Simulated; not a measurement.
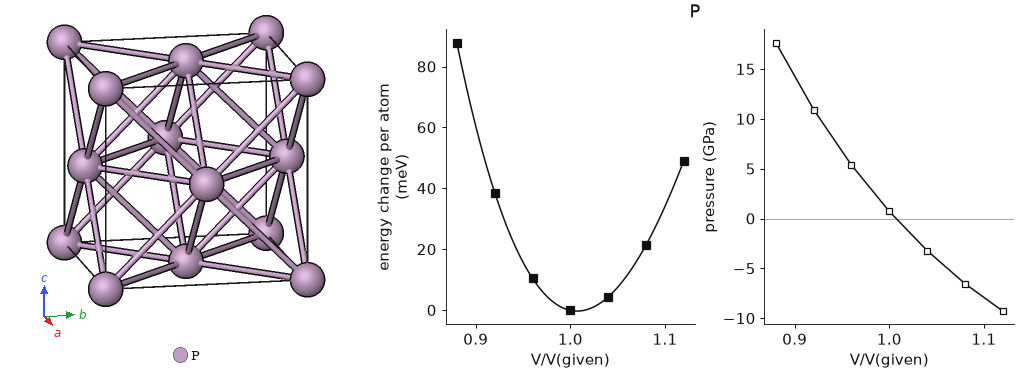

The picture above shows the energy change per atom and pressure against V/V(given) for P, space group Fm-3m (No. 225). The conventional cell is drawn beside the plot.

Starting cell:
```xyz
1
Lattice="0.0000 1.9104 1.9104 1.9104 0.0000 1.9104 1.9104 1.9104 0.0000" Properties=species:S:1:pos:R:3 pbc="T T T"
P     0.0000    0.0000    0.0000
```

Computed with an electronic-structure code: plane-wave DFT, scalar-relativistic PAW made under PBE with cores redone for the functional, no dispersion; the given relaxed cell is scaled uniformly, energy at zero smearing counts from the unscaled cell, pressure at the given Fermi-Dirac smearing is positive in compression. Level: PBEsol, no spin polarisation.

wave cutoff 420 eV; smearing width 0.1 eV; k mesh 16×16×16.

V(given) is 13.94 Å³/atom.

Give the fitted equation-of-state parameters.

Answer. A third-order Birch–Murnaghan fit gives V0 = 14.04 Å³/atom, B0 = 105 GPa and B′ = 3.2.

Read off the course of the pressure.

Answer. It falls from 17.66 GPa at V/V(given) 0.88 to −9.28 GPa at 1.12, and changes sign near 1.01.

Run times: 7 timed runs behind this (PBEsol equation of state) took 0.64 to 0.94 s of wall time each (median 0.68 s), on 2 threads of Arm Neoverse V1. The hosts were shared, and the program was a development build.
